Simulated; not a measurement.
System: LiAg.

```
Li Ag
1.0
     3.17856    0.00000    0.00000
     0.00000    3.17856    0.00000
     0.00000    0.00000    3.17856
Li Ag
1 1
Direct
  0.00000 0.00000 0.00000
  0.50000 0.50000 0.50000
```

Space group Pm-3m; a generated structure, not necessarily the stable one.

These are results of an electronic-structure code, DFT PBE, scalar-relativistic, plane waves, PAW, not measurements.

Predict the valence pseudo-density and electron localisation function between the atoms.

Li–Ag (2.75 Å): ρ is about 0.17 e/Å³ halfway; the ELF is about 0.25 at the midpoint; no localised pair shows between them.

Metal or insulator at this level of theory?

It is gapless in this calculation (a metal or semimetal).

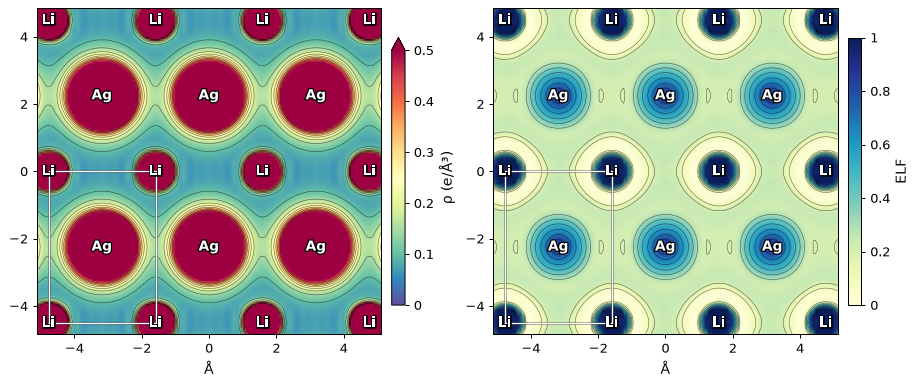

Computed valence pseudo-density and electron localisation function on the (11̄0) plane of the conventional cell, in this order. 

The density is the valence pseudo-density of a PAW calculation; it isn't the true density close to the nuclei.

The PBE cell relaxation behind this (2 atoms in its input) took 21 s on one thread of Intel Xeon at 2.7 GHz, with a peak memory of 0.39 GiB. The host was shared with other jobs. The program was a development build.
